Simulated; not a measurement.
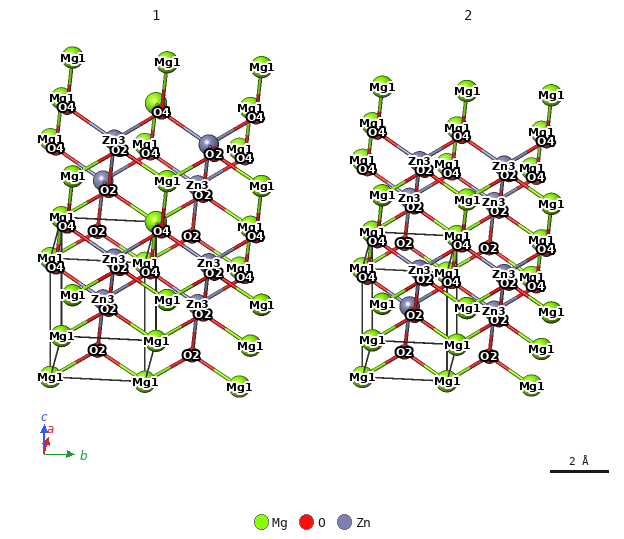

Two geometries of a crystal of MgZnO$_{2}$ (a generated structure, set up in P-4m2), drawn at one scale. One is the start of a relaxation, the other its converged end. A ball-and-stick model of the cell of the calculation, repeated 2 × 2 × 2 with one cell outlined, seen from a free direction.

Theory: DFT, PBE, plane waves, PAW. Set-up: plane-wave cutoff 420 eV; k-point mesh 8 × 8 × 6; occupations fermi dirac; smearing width 0.02 eV; no spin polarisation; cell and atoms relaxed; force threshold 0.005 eV/Å.

> Which one is relaxed?

Structure 1 is the relaxed one. After 10 accepted moves (13 points after the start) the energy has fallen by 583 meV per atom. The largest force component goes from 1 to 0.00081 eV/Å. The pressure goes from 74.32 to 0.01 GPa. The SCF was repeated 3 times at an unchanged geometry on a basis and grid sized afresh for the cell, which shifted the energy by 47.6 meV per atom at most. The largest moves relative to the cell, 0.018 Å, are those of O2 and O4. O2 goes along −c. Zn and Mg stay in place. Cell: a = b 2.937 → 3.282 Å (+11.7 %), c 4.154 → 4.547 Å (+9.5 %). Volume +36.7 %. Among the contacts that change: O2–Zn3 1.799 → 2.007 Å, Mg1–O2 1.799 → 1.986 Å. The space group stays P-4m2 (No. 115).

The PBE relaxation behind this (4 atoms in its input) took 65 s (wall time) on 2 threads of Intel Xeon Platinum 8259CL (Skylake/Cascade Lake). Launch command: `dft run input.yaml --threads 2 --pin off --max-ram 2211MiB --backend cpu --events-out ev --progress --plain --runs-dir out`. The host was shared with other jobs. The program was a development build.
